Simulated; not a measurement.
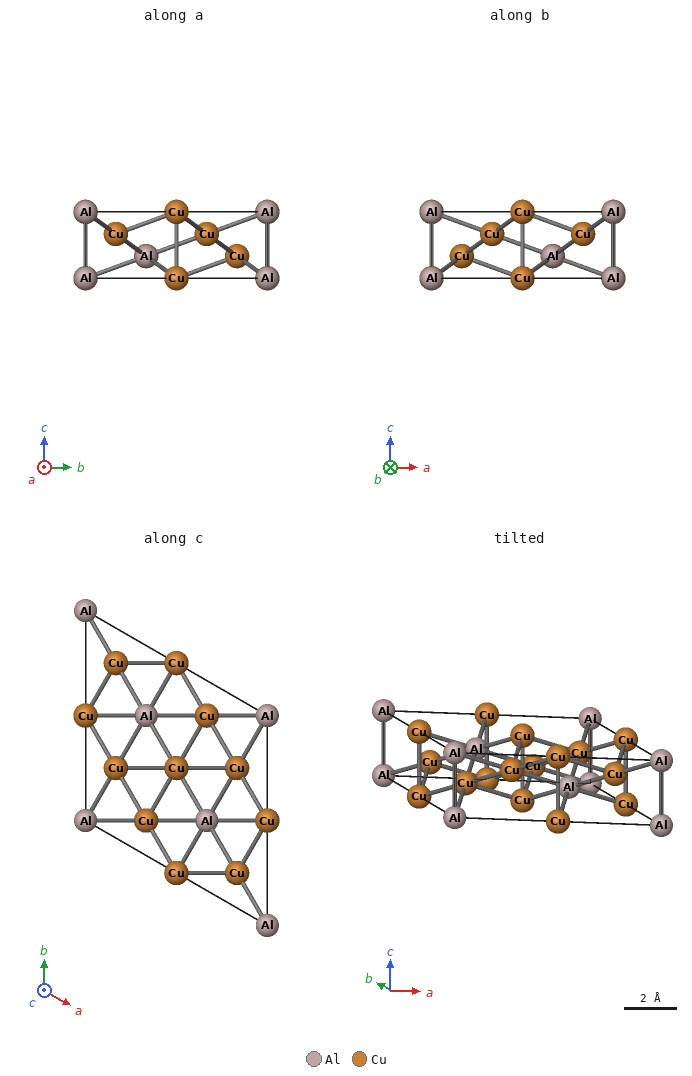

Structure drawing (ball-and-stick), viewed along the a axis, along the b axis, along the c axis and slightly off an axis. The conventional unit cell is outlined; an atom on or near a face, edge or corner is repeated at each equivalent position.

Lattice parameters: a = 8.2247 Å, b = 8.2247 Å, c = 2.5998 Å, α = 90.000°, β = 90.000°, γ = 120.000°.

Question: Give the structure in the form of a CIF with its space group and independent sites.

Answer:
```cif
data_structure
_symmetry_space_group_name_H-M 'R -3 m :H'
_symmetry_Int_Tables_number 166
_cell_length_a 8.2247
_cell_length_b 8.2247
_cell_length_c 2.5998
_cell_angle_alpha 90.000
_cell_angle_beta 90.000
_cell_angle_gamma 120.000
_cell_volume 152.31
loop_
_atom_site_label
_atom_site_type_symbol
_atom_site_symmetry_multiplicity
_atom_site_Wyckoff_symbol
_atom_site_fract_x
_atom_site_fract_y
_atom_site_fract_z
_atom_site_occupancy
Al1 Al 3 a 0.0000 0.0000 0.0000 1
Cu1 Cu 9 e 0.1667 0.3333 0.3333 1
```

The model was built from a structure type filled with these elements by a generator (whether the compound takes this form wasn't checked). The final geometry of a relaxation with the program, DFT PBE, scalar-relativistic, plane waves, PAW is shown.

Cost: the PBE cell relaxation behind this (4 atoms in its input) took 4.2 min of wall time on one thread of Arm Neoverse V1, with a peak memory of 0.98 GiB. The command was `dft run input.yaml --threads 1 --pin off --max-ram 3072MiB --backend cpu --events-out ev --progress --plain --runs-dir out`. The host was shared, so the time is rough. The program was a development build.
